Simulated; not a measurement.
System: Te.

Calculation: a formula put on the sites of a structure type, uncorrected energy per atom over the elements' standard states (H N O F Cl as gases), plane-wave PAW DFT, cell and atoms relaxed at 0 K and 0 GPa, spin start parallel or as listed, metals to 4 meV/atom. Level: PBE, no spin polarisation.

| setting | value |
| --- | --- |
| wave cutoff | 420 eV |

The names give the starting types; a cell can relax into another structure.

Describe the result: the energy above the element's standard state of each starting structure type. The cases: dhcp; F type; K type; iodine type; O type; black phosphorus type.

The lowest are dhcp, F type and black phosphorus type, which are equal within what the calculation resolves; the next, iodine type, is 0.024 eV/atom higher.

| starting structure type | energy above the element's standard state (eV/atom) | volume per atom (Å³) | final space group number |
| --- | --- | --- | --- |
| dhcp | 0.135 | 32.22 | 194 |
| F type | 0.135 | 32.26 | 69 |
| K type | 0.240 | 38.40 | 65 |
| iodine type | 0.159 | 40.01 | 139 |
| O type | 0.215 | 32.95 | 194 |
| black phosphorus type | 0.135 | 32.09 | 139 |

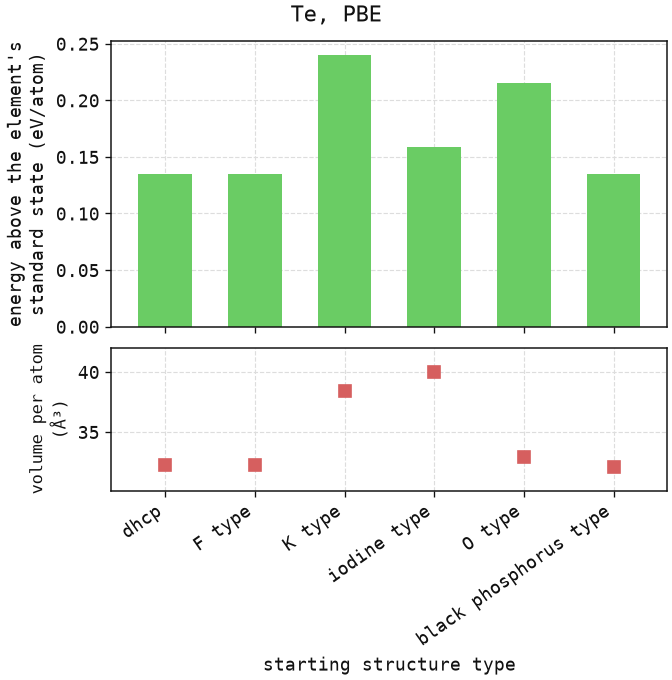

Limits of the calculation: weakly bound, no dispersion correction.

Time and hardware: 6 timed runs behind this (PBE cell relaxation) took 20 s to 5.9 min of wall time each (median 3.3 min), on one thread (processor not recorded). The program was a development build.
